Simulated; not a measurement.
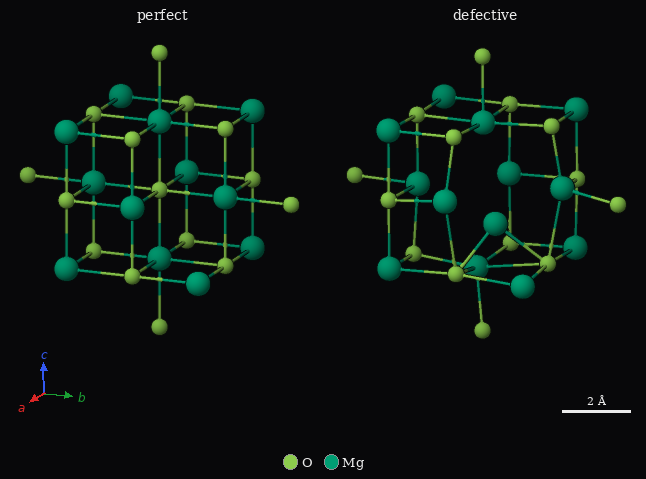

Left: perfect MgO. Right: the same region with one point defect, after relaxing the atoms in a supercell of 64 sites. Style: ball-and-stick. Shown: the atoms within 4.6 Å of one point, in a slice 5.0 Å thick across the line of sight, slightly off an axis.

Method: DFT, PBEsol, PAW, plane waves. Set-up: plane-wave cutoff 420 eV; k-point mesh 1 × 1 × 1; mesh shifted by (0.25, 0.25, 0.25); collinear spin. Fermi-Dirac smearing of 0.01 eV. A uniform background neutralises the charged cell. The axes drawn are those of the host's conventional cell.

What kind of defect was made?

An oxygen atom is replaced by magnesium.

The charge state of the cell is +1.

What does the relaxation do around it?

In the host the O atom has 6 Mg at 2.11 Å; the Mg atom ends with 3 O at 2.00 to 2.09 Å, 3 Mg at 2.24 to 2.25 Å. Of the host's atoms, a magnesium atom moves furthest from its site, by 0.61 Å. The Mg atom itself moves about 1.26 Å from where it was put, the exact value depending on how a shift of the host is counted. The cell's net moment is 1.00 μB.

Limits of the set-up: the periodic images lie only 8.4 Å apart, so the values are limited by the cell's size; the cell is charged, on a uniform background, and energies carry no finite-size correction.

Cost: the PBEsol relaxation behind this (64 atoms in its input) needed 19 s of wall time on one NVIDIA GB300 GPU, with 8 threads of Arm Neoverse V2. The command was `dft run in.yaml --threads 8 --pin off --max-ram 118750MiB --runs-dir r --events-out ev --progress --plain --backend cuda --devices 0,`. The machine was shared, so the time is rough. The program was a development build.
